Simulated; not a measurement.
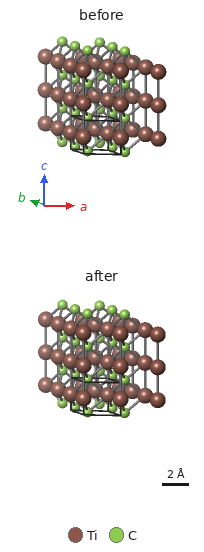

The structure of crystalline TiC (a generated structure, set up in P-6m2) before (top) and after (bottom) a relaxation, at one scale.

A ball-and-stick model of the cell of the calculation, repeated 2 × 3 × 3 with one cell outlined, seen slightly off an axis.

The run lets cell and atoms move.

Level of theory: Kohn-Sham DFT of a periodic cell, PBEsol0, built-in PAW.

Input file:
```yaml
crystal:
  lattice:
    - [3.04209, 0.0, 0.0]
    - [-1.52104, 2.63452, 0.0]
    - [0.0, 0.0, 2.69797]
  atoms:
    - { symbol: Ti, position: [0.0, 0.0, 0.5] }
    - { symbol: C, position: [0.33333, 0.66667, 0.0] }
hamiltonian:
  xc: { exchange: pbesol, correlation: pbesol, exx: { coeff: 0.25 } }
  pseudopotentials: { kind: paw }
kpoints:
  mp_grid: { grid: [5, 5, 5] }
scf:
  occupations: { method: fermi_dirac, width: 0.05 }
output:
  forces: true
  stress: true
  eigenvalues: true
relax:
  f_tol: 0.01
  max_steps: 40
  cell: { stress_tol: 0.05 }
```

Q: What changed between the two?

A: After 4 accepted moves (5 points after the start) the energy has fallen by 15.1 meV per atom. All forces vanish by symmetry, so only the cell relaxes. The pressure goes from −9.39 to −0.05 GPa. The SCF was repeated once at an unchanged geometry on a basis and grid sized afresh for the cell, which shifted the energy by 0.4 meV per atom at most. The atoms keep their places relative to the cell (all moves are under 0.005 Å). The drawn cell changes as follows: a = b 3.042 → 3.017 Å (−0.8 %), c 2.698 → 2.641 Å (−2.1 %); the volume changes by −3.7 %. Some distances before and after: Ti–Ti 2.698 → 2.641 Å, C–Ti 2.215 → 2.186 Å, Ti–Ti 3.042 → 3.017 Å. The space group stays P-6m2 (No. 187).

Limits of the set-up: the k-point mesh may be coarse for a cell with partly filled bands.

Timing: a run of the PBEsol0 cell relaxation behind this (2 atoms in its input) needed 48 s on 2 threads of Arm Neoverse V1, with a peak memory of 0.63 GiB. Launch command: `dft run input.yaml --threads 2 --pin off --max-ram 5632MiB --backend cpu --events-out ev --progress --plain --runs-dir out`. The host was shared, and the program was a development build.
